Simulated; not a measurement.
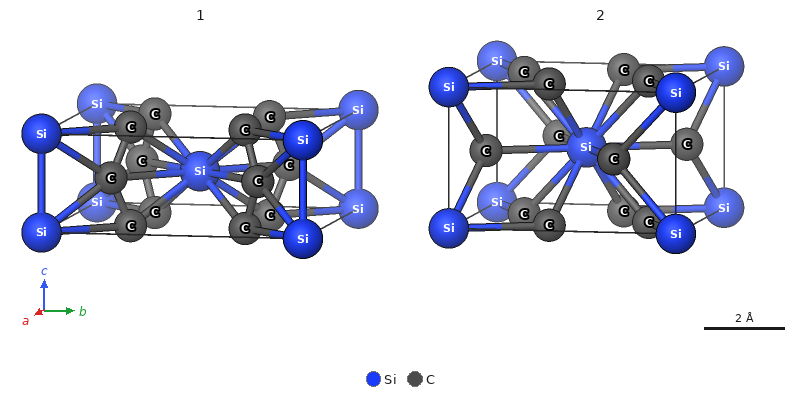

Two geometries of solid SiC$_{4}$ (a generated structure, set up in I4/m) (coarse preliminary run), drawn at one scale. One is the start of a relaxation, the other its converged end. A ball-and-stick model of the conventional cell (2 times the calculation's cell), seen slightly off an axis. Lengths and directions refer to the drawn axes.

Method: DFT PBE, scalar-relativistic, plane waves, PAW. (plane-wave cutoff 420 eV; k-point mesh 6 × 6 × 6; occupations gaussian; smearing width 0.1 eV; no spin polarisation; cell and atoms relaxed; force threshold 0.04 eV/Å; at most 70 steps)

Question: Which one is relaxed?

Answer: Structure 1 is the relaxed one. The largest moves relative to the cell, 0.94 Å, are those of C atoms. Si stays in place. The volume changes by −7.5 %, with a = b 5.829 → 6.711 Å (+15.1 %), c 3.572 → 2.492 Å (−30.2 %). Among the contacts that change: C–C 2.543 → 1.375 Å, Si–Si 3.572 → 2.492 Å, C–Si 2.550 → 2.426 Å, C–Si 2.611 → 2.664 Å. New near contacts form, among them: C–C (2.54 → 1.38 Å). The space group (tolerance 0.01 Å) goes from I4/m (No. 87) to I4/mmm (No. 139). Over 16 accepted moves (19 points after the start) the energy falls by 2670 meV per atom. The largest force component goes from 0.55 to 0.0043 eV/Å. The pressure goes from −26.95 to 0.11 GPa. The line search rejected the trial step at point 16 of the run, counted from 0. The SCF was repeated twice at an unchanged geometry on a basis and grid sized afresh for the cell, which shifted the energy by 15.3 meV per atom at most.

Limits of the set-up: without a dispersion correction the spacing of layers or molecules that only dispersion holds together is unreliable.

The PBE cell relaxation behind this (5 atoms in its input) took 58 s of wall time on one thread of Arm Neoverse V1, with a peak memory of 0.33 GiB. Launch command: `dft run input.yaml --threads 1 --pin off --max-ram 2560MiB --backend cpu --events-out ev --progress --plain --runs-dir out`. The host was shared, and the program was a development build.
